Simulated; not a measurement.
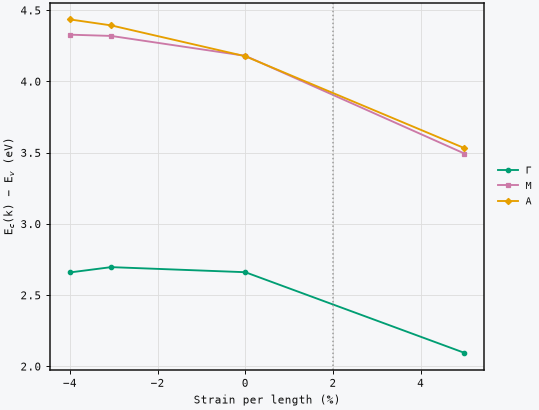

Lowest conduction level at each named k point, counted from the valence-band top at Γ. The names follow the standardised cell of this lattice; in reduced coordinates of the cell that was run, M is (0.5, 0, 0) and A is (0, 0, 0.5). One run is left out (dotted line).

System: wurtzite MgSe, space group P6_3mc (No. 186), 4 atoms in the cell, relaxed with r2SCAN; unstrained, a = 4.223 Å, c = 6.812 Å (hexagonal axes). The cell is strained biaxially in the xy plane; the length along z and the atoms are relaxed again with r2SCAN. Points keep the names and reduced coordinates of the unstrained primitive cell. Level of theory: PBE, built-in PAW set, no spin polarisation, no spin-orbit coupling, 12×12×4 k mesh, 420 eV cutoff, Fermi-Dirac smearing of 0.02 eV.

```csv
strain,Γ (eV),M (eV),A (eV)
−4 %,2.66,4.33,4.43
−3.06 %,2.70,4.32,4.39
0 %,2.66,4.18,4.18
+5 %,2.09,3.49,3.53
```

### What does the missing run, at +2 %, give?

Fits through the other points give 2.51 eV at Γ, 3.97 eV at M and 3.96 eV at A (parabolas). The run itself gives 2.43, 3.90 and 3.88 eV; the largest miss is 0.08 eV, at Γ.

The valence top at Γ is twofold at −4 % and single at +5 %, so the reference level changes its character along the series. Spin-orbit coupling is left out, which matters for Se. LDA, GGA and most meta-GGA functionals understate gaps. The usual form of MgSe is rocksalt. L is left out: the lowest level there has a kink along the series, as when two levels cross.

Cost: 5 timed runs behind this (PBE single point; inputs of 4 atoms) took 2.2 to 20 s of wall time each (median 6.7 s), on 2 to 4 threads of Arm Neoverse V2 or Intel Xeon at 2.7 GHz (where recorded). Some hosts were shared, so the times are rough. The program was a development build.
